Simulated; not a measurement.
Consider Mg7ZnCd2Te10.

Input

```
crystal:
  lattice:
    - [-0.000683, -8.8e-05, 7.506029]
    - [-0.05674, 7.930694, -9.4e-05]
    - [-11.491246, -3.883449, 0.001101]
  atoms:
    - { symbol: Mg, position: [0.0012587589, 0.5370913938, 0.4047711358] }
    - { symbol: Mg, position: [0.0012946203, 0.1322522494, 0.6017525507] }
    - { symbol: Mg, position: [0.0021531175, 0.9325040366, 0.1968119776] }
    - { symbol: Mg, position: [0.5020027339, 0.2662576904, 0.199009647] }
    - { symbol: Mg, position: [0.5026141659, 0.8664915369, 0.3984615961] }
    - { symbol: Mg, position: [0.5002811103, 0.0630465117, 0.7992495474] }
    - { symbol: Mg, position: [0.5005558672, 0.6684814195, 0.9976082189] }
    - { symbol: Zn, position: [0.0011505444, 0.7329615694, 0.8006906103] }
    - { symbol: Cd, position: [0.0016609466, 0.3313697787, 0.997412182] }
    - { symbol: Cd, position: [0.5027918906, 0.4697393167, 0.6027203003] }
    - { symbol: Te, position: [0.3599391578, 0.73534737, 0.8012800047] }
    - { symbol: Te, position: [0.3765509627, 0.5322407866, 0.3967601959] }
    - { symbol: Te, position: [0.3765473577, 0.1272236222, 0.5984315456] }
    - { symbol: Te, position: [0.383973075, 0.3327039965, 0.9975051058] }
    - { symbol: Te, position: [0.3776257721, 0.9319048415, 0.1977744388] }
    - { symbol: Te, position: [0.885251954, 0.4758379561, 0.6104583699] }
    - { symbol: Te, position: [0.8769797602, 0.2706618635, 0.2048774915] }
    - { symbol: Te, position: [0.8779780505, 0.8697630809, 0.3996585145] }
    - { symbol: Te, position: [0.8771899151, 0.0509229175, 0.7984507297] }
    - { symbol: Te, position: [0.8778399148, 0.6728816588, 0.9927302147] }
basis:
  ecutwfc: 420
kpoints:
  mp_grid: { grid: [3, 3, 2] }
hamiltonian:
  xc: pbe
scf:
  occupations: { method: gaussian, width: 0.02 }
  n_extra_bands: 10
output:
  forces: true
  stress: true
  eigenvalues: true
  populations: true
  dos:
    method: { smearing: { sigma: 0.1, scheme: gaussian } }
    projected: true
    de: 0.02
  write_density: true
  write_potential: true
  elf: true
  volumetric_format: npy
```

Command:

```sh
dft run input.yaml --threads 4 --pin off --max-ram 9216MiB --backend cpu --events-out ev --progress --plain --runs-dir out
```

Below, planes, directions and counts refer to the conventional cell (a = 7.51 Å, b = 7.93 Å, c = 12.13 Å, α = 71.74°, β = 89.99°, γ = 90.00°).

Space group P1; a generated structure, not necessarily the stable one.

The calculation used an electronic-structure code, DFT PBE, scalar-relativistic, plane waves, PAW.

Q: What will maps of the valence pseudo-density and electron localisation function show?

A: Mg–Te (2.80 Å): ρ at the midpoint is about 0.31 e/Å³; the ELF peaks at about 0.85 in the valence shell of Te, 1.4 Å from its nucleus, and is about 0.85 at the midpoint.
Cd–Te (2.87 Å): the density is about 0.32 e/Å³ at the midpoint; the ELF is about 0.50 at the midpoint and 0.15 at its lowest between the atoms.

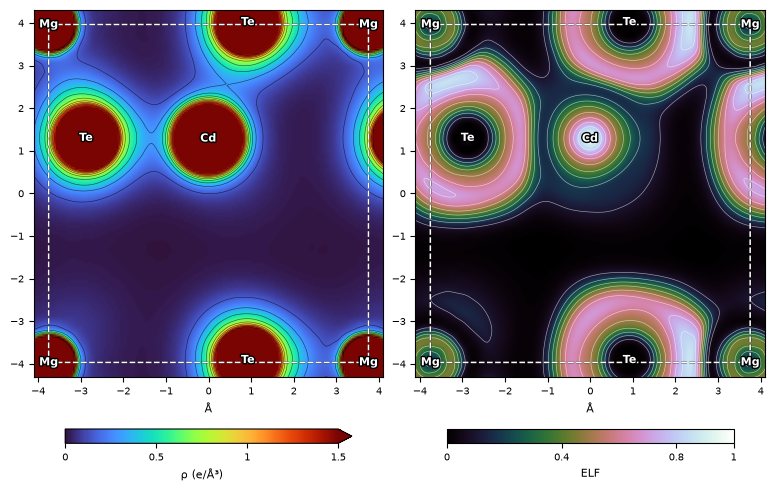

Computed valence pseudo-density and electron localisation function on the (001) plane of the conventional cell, in this order. 

Core electrons are frozen (PAW), and the valence fields are smoothed inside the atomic spheres.

Timing: the PBE single point behind this (20 atoms in its input) needed 63 s of wall time on 4 threads of Arm Neoverse V1, with a peak memory of 2.7 GiB. The host was shared, and the program was a development build.
